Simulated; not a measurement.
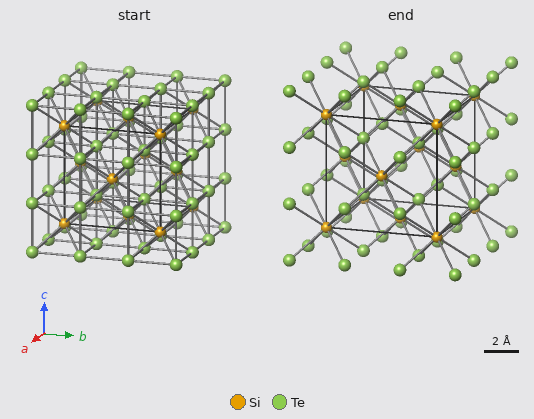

The structure of solid SiTe2 (a generated structure, set up in Fm-3m) before (left) and after (right) a relaxation, at one scale.

The picture is a ball-and-stick view of the conventional cell (4 times the calculation's cell), seen slightly off an axis. Lengths and directions refer to the drawn axes.

Case: cell and atoms relaxed from a first guess.

Theory: DFT, PBE, PAW with the program's default frozen-core files, scalar-relativistic.

Input
```yaml
crystal:
  lattice:
    - [0.0, 3.0136524151, 3.0136524151]
    - [3.0136524151, 0.0, 3.0136524151]
    - [3.0136524151, 3.0136524151, 0.0]
  atoms:
    - { symbol: Si, position: [0.0, 0.0, 0.0] }
    - { symbol: Te, position: [0.25, 0.25, 0.25] }
    - { symbol: Te, position: [0.75, 0.75, 0.75] }
kpoints:
  mp_grid: { grid: [10, 10, 10] }
scf:
  occupations: { method: fermi_dirac, width: 0.05 }
hamiltonian:
  xc: pbe
  pseudopotentials: { kind: paw }
output:
  forces: true
  stress: true
relax:
  f_tol: 0.005
  max_steps: 80
  cell: {}
```

**Summarise the run.**

The atoms keep their places relative to the cell (all moves are under 0.005 Å). The volume changes by +53.1 %, with a = b = c 6.027 → 6.947 Å (+15.3 %). Some distances before and after: Te2–Te3 3.014 → 3.474 Å, Si1–Te2 2.610 → 3.008 Å. The space group stays Fm-3m (No. 225). After 7 accepted moves (9 points after the start) the energy has fallen by 1036 meV per atom. All forces vanish by symmetry, so only the cell relaxes. Pressure: 50.38 GPa at the start and 0.02 GPa at the end. At 2 points the geometry stayed and the basis and grid were re-selected for the new cell (energy shift of 13.7 meV per atom at most each time).

Time and hardware: the run behind this (3 atoms in its input) took 32 s on one thread (processor not recorded). The program was a development build.
